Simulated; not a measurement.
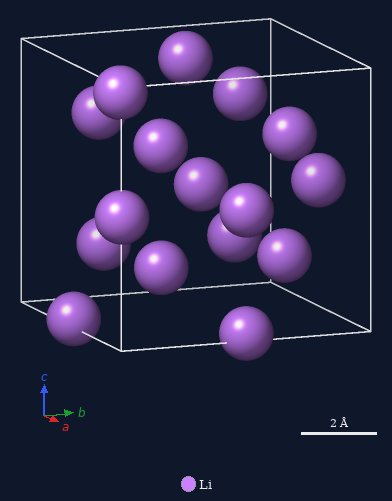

Starting frame of a dynamics run of a 16-atom cell of Li. It starts from the last geometry of an earlier run, with fresh velocities. Style: spheres-only. Shown: the simulation cell, slightly off an axis.

Theory: DFT r2SCAN, scalar-relativistic, plane waves, PAW.

The input:
```yaml
accuracy: low
crystal:
  lattice:
    - [7.205315, 0.0, 0.0]
    - [0.0, 7.205315, 0.0]
    - [0.0, 0.0, 7.205315]
  atoms:
    - { symbol: Li, position: [-0.04043042, 0.01285973, -0.02694379] }
    - { symbol: Li, position: [0.51049873, 0.0060653, 0.03076103] }
    - { symbol: Li, position: [-0.03460706, 0.51532595, 0.02244484] }
    - { symbol: Li, position: [-0.00982647, 0.00673057, 0.50620953] }
    - { symbol: Li, position: [0.2408574, 0.23383297, 0.25004381] }
    - { symbol: Li, position: [0.48147281, 0.46536214, -0.01919273] }
    - { symbol: Li, position: [0.49914967, -0.00878608, 0.48151062] }
    - { symbol: Li, position: [0.74454779, 0.26317785, 0.24928946] }
    - { symbol: Li, position: [-0.01741399, 0.50969722, 0.49389202] }
    - { symbol: Li, position: [0.25774316, 0.75175525, 0.24531138] }
    - { symbol: Li, position: [0.25307618, 0.20957011, 0.75071874] }
    - { symbol: Li, position: [0.5152497, 0.51431935, 0.50459197] }
    - { symbol: Li, position: [0.74360009, 0.7571107, 0.258552] }
    - { symbol: Li, position: [0.75168217, 0.25783013, 0.71369107] }
    - { symbol: Li, position: [0.25897578, 0.77393131, 0.78089807] }
    - { symbol: Li, position: [0.75605245, 0.77267914, 0.72153969] }
basis:
  ecutwfc: 500.0
kpoints:
  mp_grid: { grid: [2, 2, 2] }
hamiltonian:
  xc: r2scan
scf:
  occupations: { method: fermi_dirac, width: 0.11 }
  lower_state_search: "off"
md:
  timestep: 1
  n_steps: 80
  ensemble: nve
  temperature: 780.0
  initial_velocities: maxwell_boltzmann
  seed: 423789
```

Run as
```bash
dft run input.yaml --threads 1 --pin off --max-ram 3072MiB --backend cpu --events-out ev --progress --plain --runs-dir out
```

Question: Predict how the run goes.

Answer: The mean temperature in the second half is 342 K (standard deviation 44 K). The potential energy in the second half lies on average 53.0 meV per atom above the first frame. In the second half of the run the atoms are, in the root-mean-square, this far from where they began (common drift taken out): Li 0.62 Å. The run lasts only 80 fs, too short to tell vibration from diffusion.

Along the run (each row but the first and the last is the mean over the interval that it begins):

```tsv
time (fs)	potential energy (meV/atom)	T (K)
0.0	0.0	780
13.0	16.5	644
26.0	34.9	492
39.0	49.8	369
52.0	58.9	294
65.0	51.7	354
78.0	44.9	409
```

The paths of the atoms:

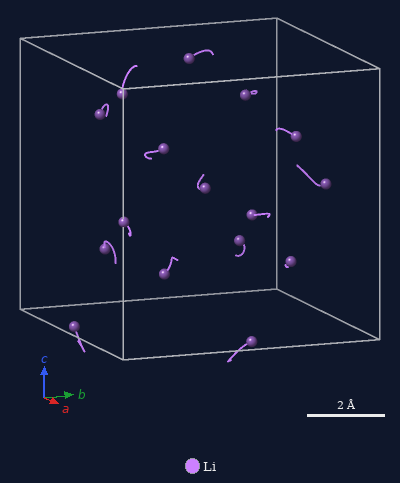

Limits of the set-up: the k-point mesh may be coarse for a cell with partly filled bands; the program's low-accuracy preset was used.

Run time: the r2SCAN dynamics run behind this (16 atoms in its input) needed 7.1 min on one thread of Intel Xeon 6975P-C (Granite Rapids), with a peak memory of 0.72 GiB. The host was shared, so the time is rough. The program was a development build.
